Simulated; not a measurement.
```
In Ga As
1.0
     6.87035    0.00000    0.00000
    -3.43518    5.94990    0.00000
     0.00000    0.00000    4.17239
In Ga As
3 1 2
Cartesian
  -1.7176 2.9749 0.0000
  3.4352 0.0000 0.0000
  1.7176 2.9749 0.0000
  0.0000 0.0000 2.0862
  0.0000 3.9666 2.0862
  3.4352 1.9833 2.0862
```

Space group P6/mmm; a structure generated by program, which may or may not match a known phase.

The calculation used an electronic-structure code, DFT PBE, scalar-relativistic, plane waves, PAW.

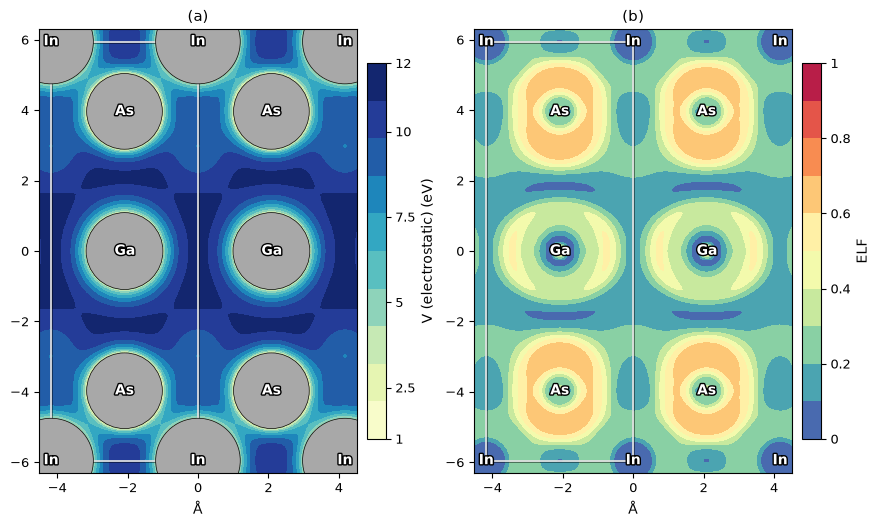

In3GaAs2. (a) electrostatic potential energy of an electron; (b) electron localisation function on the (110) plane of the conventional cell. Grey discs cover the atomic cores in the potential map.

Core electrons are frozen (PAW), and the valence fields are smoothed inside the atomic spheres.

**Describe what can be read from this map.**

- The section cuts through In, Ga and As sites.
- In–As (2.88 Å): the ELF is about 0.40 at the midpoint and 0.25 at its lowest between the atoms.
- Ga–As (3.97 Å): the ELF is about 0.10 at the midpoint; no localised pair shows between them.
- Ga–Ga (4.17 Å): the ELF is about 0.20 at the midpoint; no localised pair shows between them.
- The features right at Ga lie inside the PAW spheres, where the map follows smoothed inner orbitals and isn't to be read closely.
- Outside the cores the potential energy rises away from the atoms and is highest about 2.3 Å from the nearest atoms; its zero is arbitrary.

Timing: the PBE cell relaxation behind this (6 atoms in its input) needed 4.5 min on one thread of AMD EPYC (Zen 3), with a peak memory of 0.65 GiB. Launch command: `dft run input.yaml --threads 1 --pin off --max-ram 2560MiB --backend cpu --events-out ev --progress --plain --runs-dir out`. The host was shared, so the time is rough. The program was a development build.
